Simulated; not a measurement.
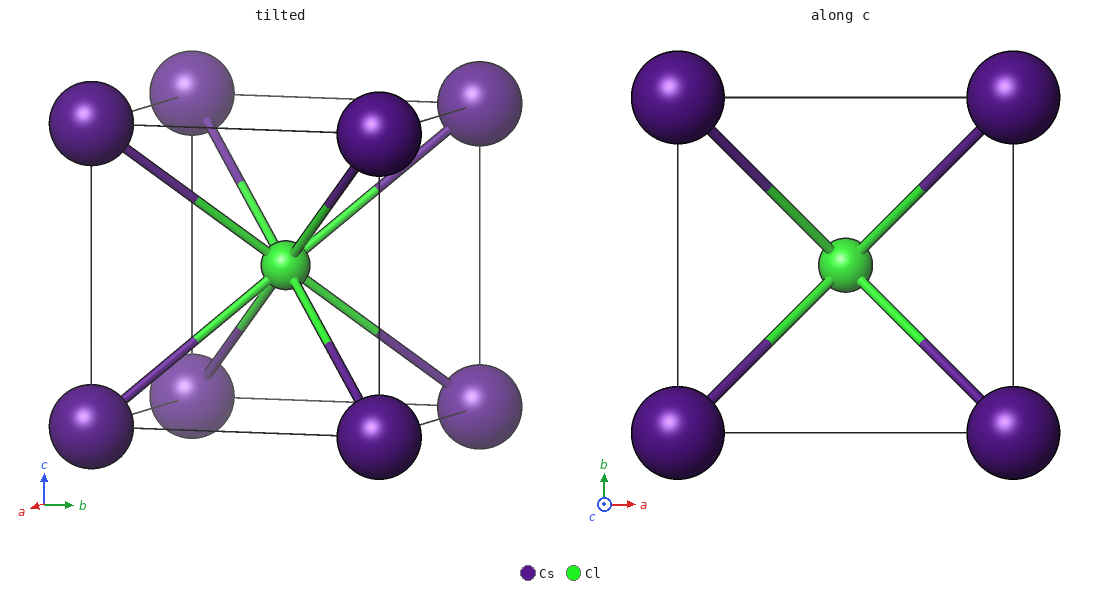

Drawn in the ball-and-stick manner and seen slightly off an axis and along the c axis. The frame is the conventional unit cell; atoms at its boundary are shown with their periodic copies.

CsCl, caesium chloride (CsCl, B2) type, space group Pm-3m (No. 221), a = 3.924 Å, b = 3.924 Å, c = 3.924 Å, α = 90.00°, β = 90.00°, γ = 90.00°. Starting structure: a structure type filled with these elements by a generator (whether the compound takes this form wasn't checked). The cell was then strained or its atoms displaced on purpose. A calculation with the program used it as input.

This one geometry was computed with an electronic-structure code (DFT, plane waves, PAW) at three levels of theory: PBE, r2SCAN and HSE06. It was relaxed with r2SCAN and then strained.

> How does the band gap change with the level of theory?

PBE: a gap of 5.19 eV, direct; r2SCAN: a gap of 5.69 eV, direct; HSE06: a gap of 6.47 eV, direct.

> Collect the results in a table.

| level | cutoff (eV) | k-mesh of the run's cell | gap (eV) | pressure (GPa) |
| --- | --- | --- | --- | --- |
| PBE | 420 | 6×6×6 | 5.19 | 5.1 |
| r2SCAN | 500 | 6×6×6 | 5.69 | 4.5 |
| HSE06 | 420 | 4×4×4 | 6.47 | 4.7 |

Gaps are taken on the k-mesh, the band path or extra points of each run.

Wall time of the runs with 2 atoms in the input: PBE single point, 5.6 s; r2SCAN single point, 11 s; HSE06 single point, 1.7 min. They ran on 4 threads (processor not recorded). Launch command: `dft run input.yaml --threads 4 --pin off --max-ram 3686MiB --backend cpu --events-out ev --progress --plain --runs-dir out`. Each time covers all that its run computed. The program was a development build.
